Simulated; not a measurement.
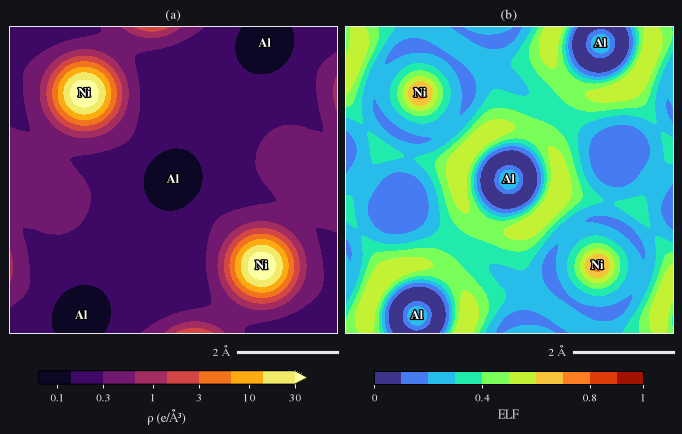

AlNi2. (a) valence electron density; (b) ELF on the (111) plane of the conventional cell.

Space group P4/mbm; a structure generated by program, which may or may not match a known phase; computed without spin polarisation.

The calculation used an electronic-structure code, DFT PBE, scalar-relativistic, plane waves, PAW.

Read the bonding off the picture.

Answer. The plane passes through Al and Ni nuclei. Atoms just off the plane (Ni, 0.9 Å away) can leave unmarked features too. Al–Ni (2.49 Å): ρ is about 0.3 e/Å³ halfway; the ELF is about 0.45 at the midpoint. Between the atoms the lowest density in this plane is 0.14 e/Å³. The features right at Ni lie inside the PAW spheres, where the map follows smoothed inner orbitals and isn't to be read closely.

Does the calculation give a band gap?

Answer. It has no gap at the Fermi level in this calculation.

Time and hardware: the PBE cell relaxation behind this (6 atoms in its input) needed 9.8 s on 4 threads of Intel Xeon 6975P-C (Granite Rapids), with a peak memory of 0.61 GiB. The host was shared, so the time is rough. The program was a development build.
